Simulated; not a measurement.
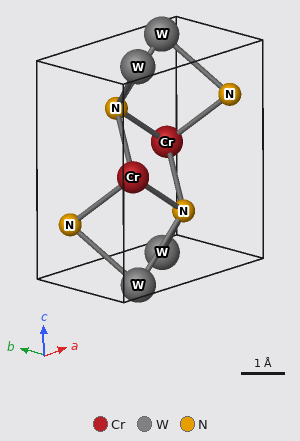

Lattice vibrations of crystalline CrWN2 (a generated structure), space group P2₁/m (No. 11), at the zone centre. Style: ball-and-stick. Shown: the cell of the calculation, from a free direction. Only the shorter bonds are drawn.

Level of theory: DFT PBE, scalar-relativistic, plane waves, PAW.

Input
```yaml
crystal:
  lattice:
    - [4.8827332957, 0.0, -0.001753833]
    - [0.0, 2.7996307636, 0.0]
    - [-0.0162881872, 0.0, 5.4287550015]
  atoms:
    - { symbol: Cr, position: [0.7762498554, 0.75, 0.4984741725] }
    - { symbol: Cr, position: [0.2237501446, 0.25, 0.5015258275] }
    - { symbol: W, position: [0.7403784155, 0.75, 0.9990525826] }
    - { symbol: W, position: [0.2596215845, 0.25, 0.0009474174] }
    - { symbol: "N", position: [0.0824169276, 0.75, 0.2590019247] }
    - { symbol: "N", position: [0.5849516243, 0.25, 0.2747146385] }
    - { symbol: "N", position: [0.9175830724, 0.25, 0.7409980753] }
    - { symbol: "N", position: [0.4150483757, 0.75, 0.7252853615] }
basis:
  ecutwfc: 420
kpoints:
  mp_grid: { grid: [8, 16, 8] }
hamiltonian:
  xc: pbe
scf:
  occupations: { method: fermi_dirac, width: 0.15 }
output:
  eigenvalues: true
phonons:
  method: dfpt
  eigenvectors: true
```

Run as
```bash
dft run input.yaml --threads 4 --pin off --max-ram 8192MiB --backend cpu --events-out ev --progress --plain --runs-dir out
```

The frequencies depend somewhat on the k-mesh and the smearing.

Which optical modes does it have, at what frequencies, and is it stable there?

Answer. The calculation's cell holds 8 atoms, so there are 21 optical modes, in 21 levels. The optical modes span 4B_g + 8A_g + 6B_u + 3A_u. No level is unstable.

| level | symmetry | frequency (cm⁻¹) | activity |
| --- | --- | --- | --- |
| 1 | B_g | 114 | Raman-active |
| 2 | A_g | 128 | Raman-active |
| 3 | A_g | 149 | Raman-active |
| 4 | B_u | 172 | infrared-active |
| 5 | A_u | 174 | infrared-active |
| 6 | B_g | 203 | Raman-active |
| 7 | A_g | 258 | Raman-active |
| 8 | A_g | 301 | Raman-active |
| 9 | B_u | 335 | infrared-active |
| 10 | B_u | 385 | infrared-active |
| 11 | A_g | 426 | Raman-active |
| 12 | B_u | 439 | infrared-active |
| 13 | A_u | 462 | infrared-active |
| 14 | B_g | 478 | Raman-active |
| 15 | A_g | 505 | Raman-active |
| 16 | B_g | 512 | Raman-active |
| 17 | A_u | 514 | infrared-active |
| 18 | A_g | 554 | Raman-active |
| 19 | B_u | 599 | infrared-active |
| 20 | B_u | 615 | infrared-active |
| 21 | A_g | 629 | Raman-active |

In this calculation the crystal has no gap, so free carriers would screen its infrared response.

The displacement patterns, 6 of the levels:

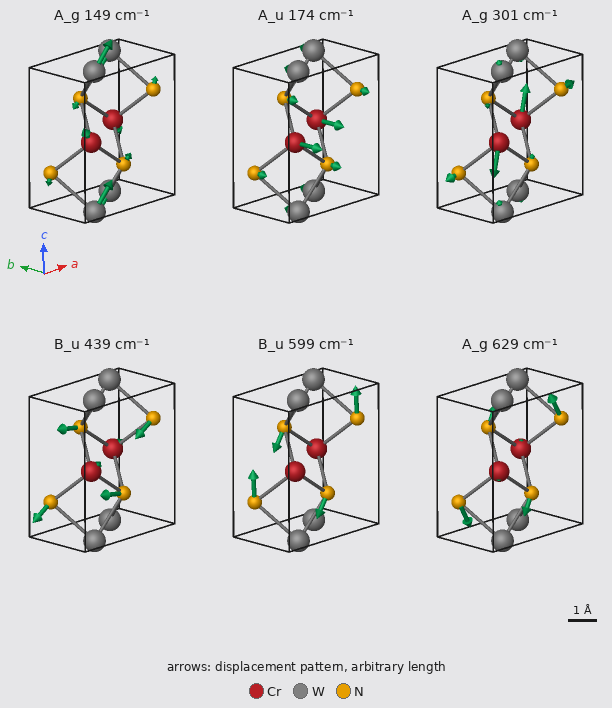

Limits of the set-up: an element that often carries a moment was run without spin polarisation.

Cost: the PBE phonon run behind this took 13 min of wall time on 4 threads of Arm Neoverse N1, with a peak memory of 3.6 GiB. The host was shared with other jobs. The program was a development build.
